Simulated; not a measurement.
# Run report: InP, geometry relaxation

InP (F-43m, 2 atoms in the cell), computed with DFT, r2SCAN, PAW with the program's default frozen-core files, scalar-relativistic, no spin polarisation.

The structure was built on a prototype by a generator; it need not be a known phase. It belongs to a series of runs on one base structure; here: cell relaxed at zero pressure. Figures and captions count atoms from 1; the log counts them from 0 in places.

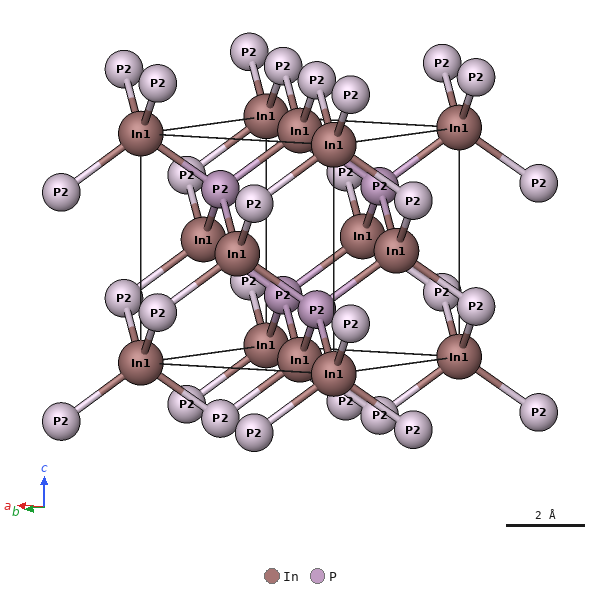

Fig. 1: The starting structure (ball-and-stick view of the cell 4 times as large as that of the calculation, set on its symmetry axes, seen at an oblique angle; neighbours outside the cell are drawn fainter; atoms are numbered from 1 in the order of the input). An atom can appear more than once, as a periodic image.

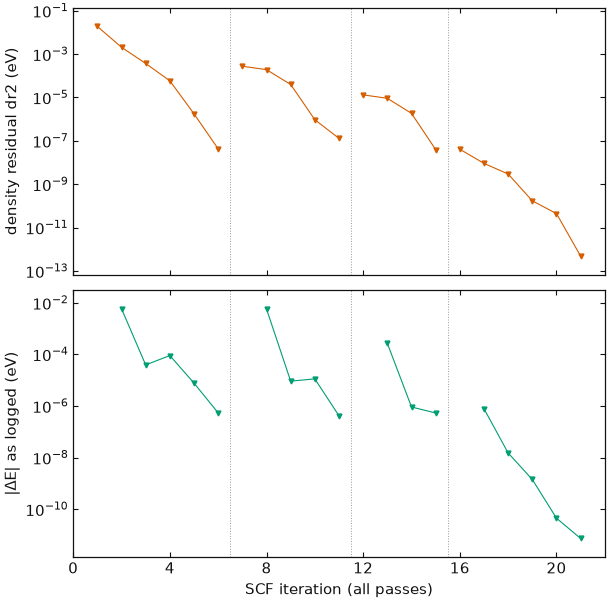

Fig. 2: Convergence of the self-consistent field: density residual dr2 and size of the energy change against the SCF iteration. The dotted lines part the SCF passes of the relaxation: geometry steps, rejected trials and re-solves on a re-selected basis. The passes take 6, 5, 4 and 6 iterations.

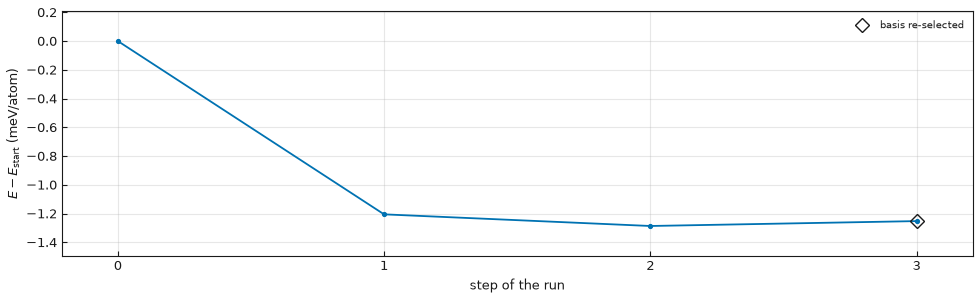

Fig. 3: Progress of the relaxation, step by step (the first geometry is step 0 here and step 1 in the log). After 2 geometry steps the energy has fallen by 1.3 meV per atom. All forces vanish by symmetry, so only the cell relaxes. The pressure goes from −1.00 to −0.01 GPa. No atom moves by more than 0.005 Å relative to the cell. A last SCF at the same geometry on a re-selected plane-wave basis shifts the energy by +0.0 meV per atom.

The input and output of the run follow.

### The input
```yaml
crystal:
  lattice:
    - [0.0, 2.9685087443, 2.9685087443]
    - [2.9685087443, 0.0, 2.9685087443]
    - [2.9685087443, 2.9685087443, 0.0]
  atoms:
    - { symbol: In, position: [0.0, 0.0, 0.0] }
    - { symbol: P, position: [0.25, 0.25, 0.25] }
kpoints:
  mp_grid: { grid: [12, 12, 12] }
scf:
  occupations: { method: fermi_dirac, width: 0.08 }
hamiltonian:
  xc: r2scan
  pseudopotentials: { kind: paw }
output:
  forces: true
  stress: true
relax:
  f_tol: 0.005
  max_steps: 40
  cell: {}
```

Command:
```bash
dft run input.yaml --threads 1 --pin off --max-ram 2048MiB --backend cpu --events-out ev --progress --plain --runs-dir out
```

### Log
```
Engine: dft, aarch64-unknown-linux-gnu
Pseudopotentials: kind: paw
Pseudopotential: In, paw, valence charge 13, recommended cutoff 500 eV (meta_gga), In.paw
Pseudopotential: P, paw, valence charge 5, recommended cutoff 500 eV (meta_gga), P.paw
Functional definition: r2SCAN
  parameter k0 = 0.174
  parameter k1 = 0.065
  parameter a1 = 4.9479
  exchange = r2scan_x(k0 = k0, k1 = k1, a1 = a1)
  correlation = r2scan_c
Crystal: 2 atoms, lattice volume = 52.317 Å³
Basis set: ecut = 500 eV, 1363 PW (Γ), exchange–correlation on 128×128×128 points (64 copies of the dense FFT grid, shifted against one another)
Bands: 13, of which v1, the nominal top of the filled ones, is band 9 counted from 1 (8 counted from 0)
Symmetry: 24 space group operations
Space group: F-43m (ITA 216), of the structure as read, at distance tolerance 3.7e-5 Å
k-points: 72 of 1728 (time reversal used)
Non-local potential: In, projectors of the file, l = 0: 2, l = 1: 2, l = 2: 2, l = 3: 2
Non-local potential: P, projectors of the file, l = 0: 2, l = 1: 2, l = 2: 2
PAW form: soft (Blöchl's): semilocal exchange-correlation on the pseudo side does not see the compensation charge
PAW frozen core: In, regenerated for the run's functional (the file was generated under x = pbe(κ = 0.804, μ = 0.2195149727645171), c = pbe(β = 0.06672455060314922))
PAW frozen core: P, regenerated for the run's functional (the file was generated under x = pbe(κ = 0.804, μ = 0.2195149727645171), c = pbe(β = 0.06672455060314922))
PAW one-centre angular grid: In, 590 points (default); XC on 289 of its mesh's 2783 points in the sphere
PAW one-centre angular grid: P, 302 points (default); XC on 160 Gauss nodes
Initial density: superposition of atomic densities (neutral atoms: chi_scale 0, normalization atom), corrected by the library's trained network
Initial wavefunctions: pseudopotential atomic-orbital guess
Functional: x = r2scan, c = r2scan; τ floored in thin density (d = 2e-4 eV/Å³)
SCF iter   1: F=—  HF=-6371.731136 eV  |F-HF|=—  |Δ(HF+E_count)|=         —  Δρ=6.80e-3  dr2=1.89e-2  dr2_τ=9.69e-3  ethr=1.77e-3  ⟨swp⟩=6.0  Hψ=6256  notcnv=0
preconditioner: auto → none  [insulator: Δε(μ)=0.881 eV  Ē_g=15.400 eV  σ=0.080 eV  W_gap=0.98  n_scr=14 (ndim 8)  ℏωp=21.8 eV  f_vac=0.026  D(μ)=0.00/eV (n_scr^D=0)  ε∞_Penn≈3.0]
SCF iter   2: F=—  HF=-6371.737009 eV  |F-HF|=—  |Δ(HF+E_count)|=   5.87e-3  Δρ=1.81e-3  dr2=2.07e-3  dr2_τ=1.18e-4  ethr=1.05e-4  ⟨swp⟩=2.0  Hψ=2448  notcnv=0
SCF iter   3: F=—  HF=-6371.736970 eV  |F-HF|=—  |Δ(HF+E_count)|=   3.90e-5  Δρ=1.07e-3  dr2=3.70e-4  dr2_τ=1.12e-5  ethr=1.15e-5  ⟨swp⟩=3.0  Hψ=1601  notcnv=0
SCF iter   4: F=—  HF=-6371.737060 eV  |F-HF|=—  |Δ(HF+E_count)|=   9.00e-5  Δρ=4.29e-4  dr2=5.88e-5  dr2_τ=1.04e-6  ethr=2.06e-6  ⟨swp⟩=1.7  Hψ=1072  notcnv=0
SCF iter   5: F=—  HF=-6371.737067 eV  |F-HF|=—  |Δ(HF+E_count)|=   7.68e-6  Δρ=7.53e-5  dr2=1.76e-6  dr2_τ=4.14e-8  ethr=3.26e-7  ⟨swp⟩=2.2  Hψ=1509  notcnv=0
SCF iter   6: F=-6371.737068 eV  HF=-6371.737068 eV  |F-HF|=1.43e-8  |Δ(HF+E_count)|=   5.38e-7  Δρ=1.12e-5  dr2=4.26e-8  dr2_τ=1.23e-9  ethr=5.56e-10  ⟨swp⟩=4.1  Hψ=3999  notcnv=0
SCF 1 converged in 6 iterations: F = -6371.737068 eV  dr2 = 4.26e-8
  greatest PAW one-centre occupation: 0.981 electrons in one spin orbital (limit 2), on the In atom at site 0 (counted from 0), in its partial waves of l = 2
relax step   1: F+E_penalty+E_count = -6371.73706783 eV  Δ(F+E_penalty+E_count) = +0.000e0 eV  max|allowed force component| = 2.591e-16 eV/Å  Δτ_max = 0.0000 Å  P = -1.002 GPa  Ω = 52.317 Å³  (6 SCF iters, dr2 threshold 1.00e-7 eV, accepted)
Crystal: 2 atoms, lattice volume = 51.320 Å³
Basis set: ecut = 500 eV, 1291 PW (Γ), exchange–correlation on 128×128×128 points (64 copies of the dense FFT grid, shifted against one another)
Initial density: handed on by an earlier stage of this run
Initial wavefunctions: those handed on with the density
iter 1 solved again at ethr=1.28e-6 eV; its pass at ethr=3.10e-3 eV (dr2=2.30e-4 eV) is discarded
SCF iter   1: F=—  HF=-6371.733774 eV  |F-HF|=—  |Δ(HF+E_count)|=         —  Δρ=5.63e-4  dr2=2.77e-4  dr2_τ=1.90e-3  ethr=1.28e-6  ⟨swp⟩=3.2  Hψ=6781  notcnv=0
automatic band count: iteration 1 solves 12 bands in place of 13: the levels show a gap, and the empty bands left out lie too high to hold charge; the band table lists the bands solved (type scf.n_extra_bands for more)
preconditioner: auto → none  [insulator: Δε(μ)=1.029 eV  Ē_g=14.730 eV  σ=0.080 eV  W_gap=0.99  n_scr=14 (ndim 8)  ℏωp=22.0 eV  f_vac=0.012  D(μ)=0.00/eV (n_scr^D=0)  ε∞_Penn≈3.2]
SCF iter   2: F=—  HF=-6371.739499 eV  |F-HF|=—  |Δ(HF+E_count)|=   5.73e-3  Δρ=4.87e-4  dr2=1.92e-4  dr2_τ=1.56e-6  ethr=1.28e-6  ⟨swp⟩=2.1  Hψ=1546  notcnv=0
SCF iter   3: F=—  HF=-6371.739490 eV  |F-HF|=—  |Δ(HF+E_count)|=   9.15e-6  Δρ=2.28e-4  dr2=3.98e-5  dr2_τ=1.44e-6  ethr=1.07e-6  ⟨swp⟩=2.0  Hψ=1150  notcnv=0
SCF iter   4: F=—  HF=-6371.739479 eV  |F-HF|=—  |Δ(HF+E_count)|=   1.12e-5  Δρ=4.94e-5  dr2=9.42e-7  dr2_τ=4.74e-8  ethr=2.21e-7  ⟨swp⟩=2.2  Hψ=1234  notcnv=0
SCF iter   5: F=-6371.739479 eV  HF=-6371.739479 eV  |F-HF|=5.74e-8  |Δ(HF+E_count)|=   4.14e-7  Δρ=1.79e-5  dr2=1.30e-7  dr2_τ=2.89e-9  ethr=1.11e-9  ⟨swp⟩=5.5  Hψ=3373  notcnv=0
SCF 2 converged in 5 iterations: F = -6371.739479 eV  dr2 = 1.30e-7
relax step   2: F+E_penalty+E_count = -6371.73947940 eV  Δ(F+E_penalty+E_count) = -2.412e-3 eV  max|allowed force component| = 4.857e-17 eV/Å  Δτ_max = 0.0000 Å  P = +0.280 GPa  Ω = 51.320 Å³  energy of the carried Pulay correction = +9.121e-5 eV  (5 SCF iters, dr2 threshold 2.00e-7 eV, accepted)
Crystal: 2 atoms, lattice volume = 51.535 Å³
iter 1 solved again at ethr=6.97e-8 eV; its pass at ethr=3.10e-3 eV (dr2=1.25e-5 eV) is discarded
SCF iter   1: F=—  HF=-6371.739374 eV  |F-HF|=—  |Δ(HF+E_count)|=         —  Δρ=1.24e-4  dr2=1.32e-5  dr2_τ=9.12e-5  ethr=6.97e-8  ⟨swp⟩=3.2  Hψ=6766  notcnv=0
automatic band count: iteration 1 solves 12 bands in place of 13: the levels show a gap, and the empty bands left out lie too high to hold charge; the band table lists the bands solved (type scf.n_extra_bands for more)
preconditioner: auto → none  [insulator: Δε(μ)=1.032 eV  Ē_g=14.711 eV  σ=0.080 eV  W_gap=0.99  n_scr=14 (ndim 8)  ℏωp=21.9 eV  f_vac=0.016  D(μ)=0.00/eV (n_scr^D=0)  ε∞_Penn≈3.2]
SCF iter   2: F=—  HF=-6371.739642 eV  |F-HF|=—  |Δ(HF+E_count)|=   2.68e-4  Δρ=1.05e-4  dr2=9.17e-6  dr2_τ=8.15e-8  ethr=6.97e-8  ⟨swp⟩=2.1  Hψ=1521  notcnv=0
SCF iter   3: F=—  HF=-6371.739641 eV  |F-HF|=—  |Δ(HF+E_count)|=   9.14e-7  Δρ=4.82e-5  dr2=1.85e-6  dr2_τ=6.74e-8  ethr=5.10e-8  ⟨swp⟩=2.0  Hψ=1149  notcnv=0
SCF iter   4: F=-6371.739641 eV  HF=-6371.739641 eV  |F-HF|=9.80e-10  |Δ(HF+E_count)|=   5.32e-7  Δρ=1.05e-5  dr2=3.96e-8  dr2_τ=1.38e-9  ethr=1.09e-9  ⟨swp⟩=4.0  Hψ=3891  notcnv=0
SCF 3 converged in 4 iterations: F = -6371.739641 eV  dr2 = 3.96e-8
relax step   3: F+E_penalty+E_count = -6371.73964081 eV  Δ(F+E_penalty+E_count) = -1.614e-4 eV  max|allowed force component| = 8.095e-17 eV/Å  Δτ_max = 0.0000 Å  P = -0.008 GPa  Ω = 51.535 Å³  energy of the carried Pulay correction = +7.144e-5 eV  (4 SCF iters, dr2 threshold 1.96e-7 eV, accepted)
Initial wavefunctions: pseudopotential atomic-orbital guess (no wavefunctions were taken with the density)
iter 1 solved again at ethr=9.96e-7 eV; its pass at ethr=3.10e-3 eV (dr2=1.79e-4 eV) is discarded
SCF iter   1: F=—  HF=-6371.739572 eV  |F-HF|=—  |Δ(HF+E_count)|=         —  Δρ=1.45e-5  dr2=4.10e-8  dr2_τ=3.83e-8  ethr=9.96e-7  ⟨swp⟩=3.1  Hψ=8704  notcnv=0
eigensolver tolerance schedule: the retry pair's looser diagonalisation over-reported the residual by 4370.77 of it (diagonalisation noise at an unbounded share of the residual, at the tolerance the schedule requests for it); recorded, not acted on — ethr = c·dr2/N_el stays at c = 1.0e-1
preconditioner: auto → none  [insulator: Δε(μ)=1.028 eV  Ē_g=15.374 eV  σ=0.080 eV  W_gap=0.99  n_scr=14 (ndim 8)  ℏωp=21.9 eV  f_vac=0.016  D(μ)=0.00/eV (n_scr^D=0)  ε∞_Penn≈3.0]
SCF iter   2: F=—  HF=-6371.739573 eV  |F-HF|=—  |Δ(HF+E_count)|=   7.79e-7  Δρ=7.54e-6  dr2=9.15e-9  dr2_τ=2.09e-9  ethr=2.28e-10  ⟨swp⟩=3.3  Hψ=2091  notcnv=0
SCF iter   3: F=—  HF=-6371.739573 eV  |F-HF|=—  |Δ(HF+E_count)|=   1.50e-8  Δρ=2.90e-6  dr2=2.95e-9  dr2_τ=1.78e-10  ethr=5.08e-11  ⟨swp⟩=2.0  Hψ=1585  notcnv=0
SCF iter   4: F=—  HF=-6371.739573 eV  |F-HF|=—  |Δ(HF+E_count)|=   1.41e-9  Δρ=7.95e-7  dr2=1.71e-10  dr2_τ=1.19e-11  ethr=1.64e-11  ⟨swp⟩=2.1  Hψ=1529  notcnv=0
SCF iter   5: F=—  HF=-6371.739573 eV  |F-HF|=—  |Δ(HF+E_count)|=  4.46e-11  Δρ=3.00e-7  dr2=4.41e-11  dr2_τ=4.78e-12  ethr=1.00e-12  ⟨swp⟩=2.0  Hψ=1591  notcnv=0
SCF iter   6: F=-6371.739573 eV  HF=-6371.739573 eV  |F-HF|=1.82e-12  |Δ(HF+E_count)|=  7.28e-12  Δρ=4.04e-8  dr2=4.79e-13  dr2_τ=1.02e-13  ethr=1.00e-12  ⟨swp⟩=6.8  Hψ=4125  notcnv=0
SCF 4 converged in 6 iterations: F = -6371.739573 eV  dr2 = 4.79e-13
relax step   4: F+E_penalty+E_count = -6371.73957271 eV  Δ(F+E_penalty+E_count) = +6.811e-5 eV  max|allowed force component| = 7.864e-17 eV/Å  Δτ_max = 0.0000 Å  P = -0.009 GPa  Ω = 51.535 Å³  stress off target by 8.97e-3 GPa  SCF on the basis re-selected at this cell (its energy is not comparable with the rows above)  (6 SCF iters)
basis re-selected at this cell: Δ(F+E_penalty+E_count) = +6.811e-5 eV, ΔP = -0.001 GPa vs the last step (what re-selecting the basis moved, of the pressure what is left beyond the Pulay correction that the steps carried, after the strain that the cell walked since its last selection, with what the two solves' SCF thresholds leave and, on support functions, any second-order correction that the steps lacked; it is no measure of the basis error at this ecutwfc). This SCF's stress stands 8.97e-3 GPa from its target on what of the cell is left free (relax.cell.stress_tol is 5.00e-2 GPa) and its largest allowed force component is 7.86e-17 eV/Å (relax.f_tol is 5.00e-3 eV/Å): within both
SCF converged after 6 iterations
Free energy (F): -6371.739573 eV
Harris-Foulkes:  -6371.739573 eV  (|F-HF|=1.82e-12)
Internal energy: -6371.739564 eV  (E = F + TS)
E sigma→0 (E₀):  -6371.739568 eV
Entropy (-TS):   -0.000009 eV (-0.005 meV/atom)
Fermi energy:    7.138698 eV
--- Per-component energies (eV) ---
  E_band       = -66.036208
  E_kinetic    = 312.646918
  E_local      = -1413.885377  (includes V_loc(G=0)·N_el)
  E_nonlocal   = 401.507914
  E_hartree    = 558.391083
  E_xc         = -258.755526
  E_vxc        = -170.897969  (∫ρ·V_xc dr)
  E_paw        = -4761.372057  (= ΣΔE_a)
  E_vpaw       = -322.402706  (= ΣTr[D̂ρ^β])
  E_aug_tail   = 0.000008  (compensation charges beyond the density's cutoff)
  E_vtau       = 10.212818  (kinetic-family band-sum trace: ∫τ·v_τ [+ j·A + Jᵃ·Aᵃ] dr)
  E_ewald      = -1211.147232
  E_core_change = 0.874704  (= ΣΔE_core)
  E_smearing   = -0.000009  (= −TS)
  E_closure    = 0.000000  (closes the sum)
  Σ components = -6371.739573   (vs F -6371.739573, Δ=0.00e0)
--- Forces (eV/Å), atoms counted from 1 ---
  atom   1  In     0.00000000     0.00000000    -0.00000000
  atom   2  P     -0.00000000    -0.00000000     0.00000000
  max |Σ_I F_I| component: 2.78e-17 eV/Å
--- Stress (GPa, compression-positive) ---
       -0.008967      -0.000000      -0.000000
       -0.000000      -0.008967       0.000000
       -0.000000       0.000000      -0.008967
  P = ⅓ Tr σ = -0.0090 GPa (-0.090 kbar)
--- Relaxed structure (3 steps of the walk, 3 accepted, 1 SCFs on fresh bases) ---
  F+E_penalty+E_count = -6371.73957271 eV   max|allowed force component| = 7.864e-17 eV/Å   (the final SCF, on the basis selected at the relaxed cell)
  cell:  # Å, volume = 51.5347 Å³
    - [-8.152595252632943e-34, 2.9536339917128287, 2.9536339917128287]
    - [2.9536339917128287, 4.891557151579766e-33, 2.9536339917128287]
    - [2.9536339917128287, 2.9536339917128287, 5.757770397172017e-33]
  atoms:
    - { symbol: In, position: [-1.7774061090242974e-33, 1.7801093882775662e-33, 1.6800880559066175e-33] }
    - { symbol: P, position: [0.25, 0.25, 0.25] }
```

### Trajectory as extended XYZ (Å, eV, eV/Å), 4 frames, from step=1 to step=4
```
2
Lattice="0.0000 2.9685 2.9685 2.9685 0.0000 2.9685 2.9685 2.9685 0.0000" Properties=species:S:1:pos:R:3:forces:R:3 step=1 energy=-6371.73707 pressure_GPa=-1.00
In    0.0000    0.0000    0.0000    0.0000   0.0000   0.0000
P     1.4843    1.4843    1.4843    0.0000   0.0000   0.0000
2
Lattice="0.0000 2.9495 2.9495 2.9495 0.0000 2.9495 2.9495 2.9495 0.0000" Properties=species:S:1:pos:R:3:forces:R:3 step=2 energy=-6371.73948 pressure_GPa=0.28
In    0.0000    0.0000    0.0000    0.0000   0.0000   0.0000
P     1.4748    1.4748    1.4748    0.0000   0.0000   0.0000
2
Lattice="0.0000 2.9536 2.9536 2.9536 0.0000 2.9536 2.9536 2.9536 0.0000" Properties=species:S:1:pos:R:3:forces:R:3 step=3 energy=-6371.73964 pressure_GPa=-0.01
In    0.0000    0.0000    0.0000    0.0000   0.0000   0.0000
P     1.4768    1.4768    1.4768    0.0000   0.0000   0.0000
2
Lattice="0.0000 2.9536 2.9536 2.9536 0.0000 2.9536 2.9536 2.9536 0.0000" Properties=species:S:1:pos:R:3:forces:R:3 step=4 energy=-6371.73957 pressure_GPa=-0.01
In    0.0000    0.0000    0.0000    0.0000   0.0000   0.0000
P     1.4768    1.4768    1.4768    0.0000   0.0000   0.0000
```

### Summary

| quantity | value |
| --- | --- |
| outcome | converged |
| space group (tolerance 0.01 Å) | F-43m (216) |
| electrons treated | 18 |
| free energy | −6371.7396 eV |
| Fermi energy | 7.139 eV |
| pressure | −0.01 GPa |
| final volume | 51.53 Å³ |
| largest force (length of the vector) at the end | under 0.001 eV/Å |
| final cell | a = 4.177 Å, b = 4.177 Å, c = 4.177 Å, α = 60.00°, β = 60.00°, γ = 60.00° |
| hardware | 1 thread of Arm Neoverse V1, 24 GiB of memory available, shared host |
| wall time | 40 s |
| peak memory | 0.53 GiB |
